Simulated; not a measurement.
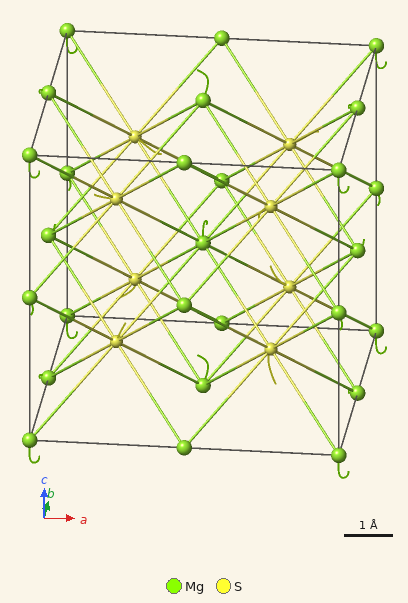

First-principles dynamics of a 16-atom cell of MgS (built on the CsCl type), 60 fs long. Lines trace each atom's path, in the colour of its element; spheres stand at the starting positions. Seen from a free direction in the simulation cell.

Computed with DFT, r2SCAN, plane waves, PAW. Set-up: plane-wave cutoff 500 eV; k-point mesh 2 × 2 × 2; Fermi-Dirac smearing 0.086 eV; Nosé-Hoover thermostat (NVT); set temperature 1000 K; time step 1.5 fs.

**Describe the motion.**

Root-mean-square distances from the starting positions over the second half, with the common drift of all atoms taken out: S 0.51 Å, Mg 0.38 Å. The potential energy sinks well below that of the force-free first frame, so the starting arrangement isn't stable at these settings: the atoms shift into a lower-energy one.

The run took 3.7 min on 4 threads of Intel(R) Xeon(R) Processor @ 2.70GHz, with other jobs on the host, peak memory 1.4 GiB.
